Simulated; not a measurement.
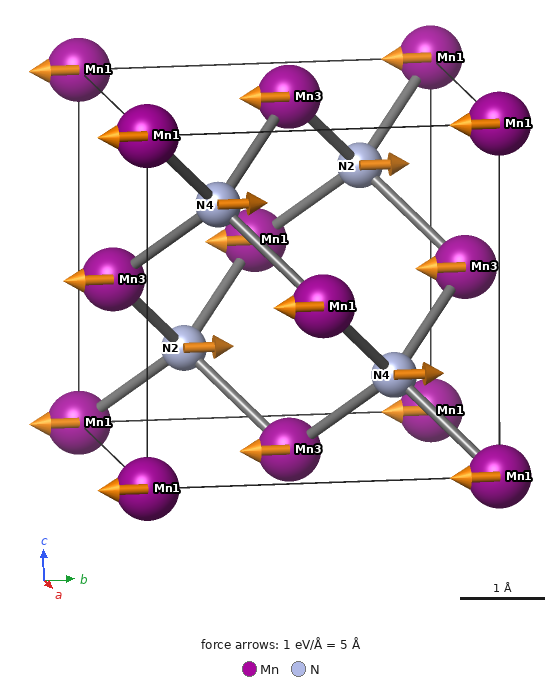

A changed version of a crystal of MnN (built on the zincblende type), with the computed forces as orange arrows. Besides, the cell is strained by +0.5 % along [1 0 −1], −0.5 % along [1 0 1], none along the third axis (volume 0.0 %). The picture is a ball-and-stick view of the larger cell on standard axes (2 times the calculation's cell), seen slightly off an axis.

These are results of an electronic-structure code, DFT PBE, scalar-relativistic, plane waves, PAW, not measurements. Set-up: plane-wave cutoff 420 eV; k-point mesh 12 × 12 × 6; occupations gaussian; smearing width 0.05 eV; collinear spin.

> How do the forces relate to the distortion?

The atoms keep their fractional coordinates. No relaxation follows. The energy changes by less than 1 meV per atom. The pressure goes from −0.1 to 0.0 GPa. The principal stresses (compression positive) are 1.6 GPa along [1 0 1], −1.7 GPa along [1 0 −1], none along the third axis. The largest forces, 0.12 eV/Å, act on Mn1, N2, Mn3 and N4; on Mn3 it points along −b. The absolute magnetisation stays at 3.38 μB per cell. It is metallic before and after. Among the bonded contacts that change: Mn–N 1.861 → 1.855 to 1.867 Å. The space group (tolerance 0.01 Å) goes from I-4m2 (No. 119) to C2 (No. 5).

Wall time of the runs with 4 atoms in the input: PBE fixed-volume relaxation, 33 s; PBE single point, 43 s. They ran on 2 threads of Arm Neoverse V2. Launch command: `dft run input.yaml --threads 2 --pin off --max-ram 2662MiB --backend cpu --events-out ev --progress --plain --runs-dir out`. The times give a sense of scale, and aren't a controlled comparison. The hosts were shared with other jobs. The program was a development build.
